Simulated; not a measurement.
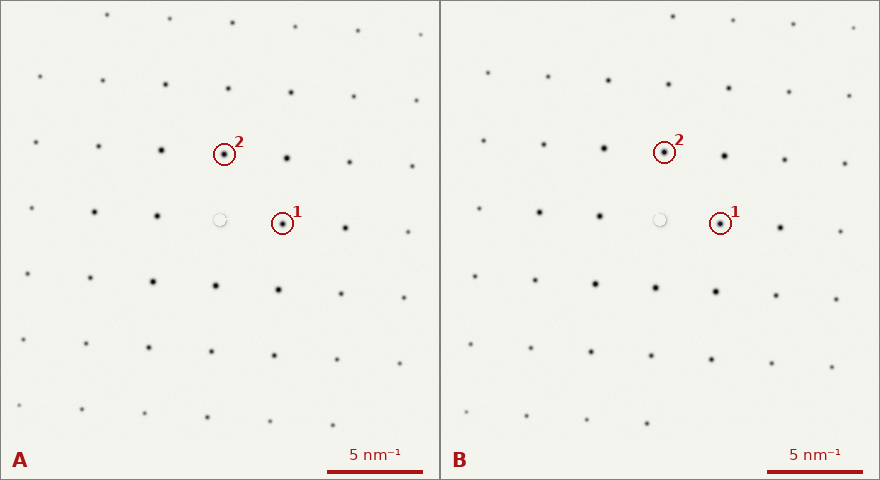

Kinematic electron diffraction patterns (120 kV, B = 0.5 Å², same scale) along [110] of the run's own cell, for the start and the end of one relaxation of YbN with DFT PBE, scalar-relativistic, plane waves, PAW. k mesh 12×12×12. The start is a generated model structure, and the relaxation ends in the nearest stationary point of its symmetry, not necessarily the ground state. Spot 1 is 0 0 -1 and spot 2 is -1 1 0 in both.

Start structure:

```
CELL_PARAMETERS angstrom
3.21187 0.00000 0.00000
-1.60594 2.78156 0.00000
0.00000 0.00000 3.13463
ATOMIC_POSITIONS crystal
Yb 0.00000 0.00000 0.00000
N 0.66667 0.33333 0.50000
```

Q: Which pattern belongs to the start structure, and which to the relaxed one?

A: B is the start: its cell gives d(1) = 3.135 Å, d(2) = 2.782 Å and an angle of 90.0°. A is the relaxed structure, with d(1) = 3.009 Å (-4.0 %), d(2) = 2.870 Å (+3.2 %) and 90.0°.

Q: Summarise the relaxation behind the change.

A: The volume changed by +2.2 % to 14.31 Å³ an atom; the fractional coordinates hardly changed; the space group stayed P-6m2 (No. 187); the free energy fell by 47 meV an atom. Relaxed cell: a = 3.314 Å, b = 3.314 Å, c = 3.009 Å, α = 90.00°, β = 90.00°, γ = 120.00°.

The PBE cell relaxation behind this (2 atoms in its input) took 71 s on 2 threads of Arm Neoverse V2, with a peak memory of 0.46 GiB. Command: `dft run input.yaml --threads 2 --pin off --max-ram 2662MiB --backend cpu --events-out ev --progress --plain --runs-dir out`. The host was shared with other jobs. The program was a development build.
